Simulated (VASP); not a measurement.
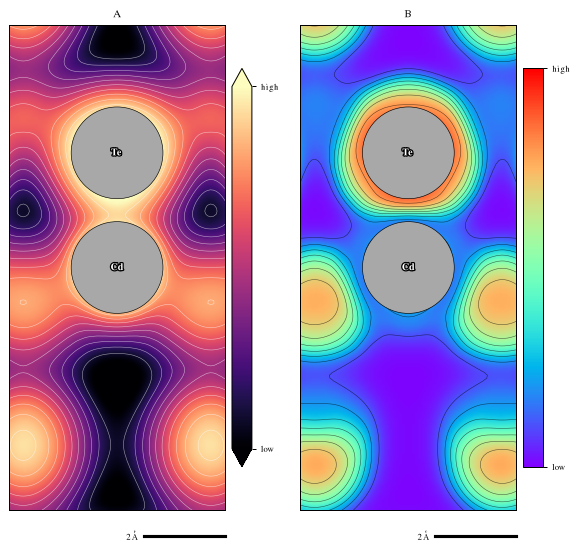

CdTe: 2 fields on the (100) plane of the conventional cell, with unlabelled colour scales. Grey discs cover the atomic cores.

Space group R3m; started from the zincblende prototype, which need not be the ambient phase; changed on purpose from its base cell (shear 111 strain -0.6%).

Method: DFT, r2SCAN, plane waves, PAW in VASP.

```
CELL_PARAMETERS angstrom
3.27996 0.00000 -3.27996
-3.27996 3.27996 0.00000
6.52186 6.52186 6.52186
ATOMIC_POSITIONS crystal
Cd 0.66667 0.33333 0.33294
Cd 0.33333 0.66667 0.66627
Cd 0.00000 0.00000 0.99961
Te 0.00000 0.00000 0.25039
Te 0.66667 0.33333 0.58373
Te 0.33333 0.66667 0.91706
```

Q: Match the panels to the quantities (electron localisation function and valence pseudo-density).

A: Panel A: valence pseudo-density. Panel B: electron localisation function. From the grid: Cd–Te (2.83 Å): the density is about 0.33 e/Å³ at the midpoint; the ELF is about 0.55 at the midpoint.

The r2SCAN single point behind this (2 atoms in its input) needed 2.2 min of wall time on one MPI rank of Intel Xeon Platinum 8488C. Launch command: `mpirun -np 1 vasp_std`. The host was shared, so the time is rough.
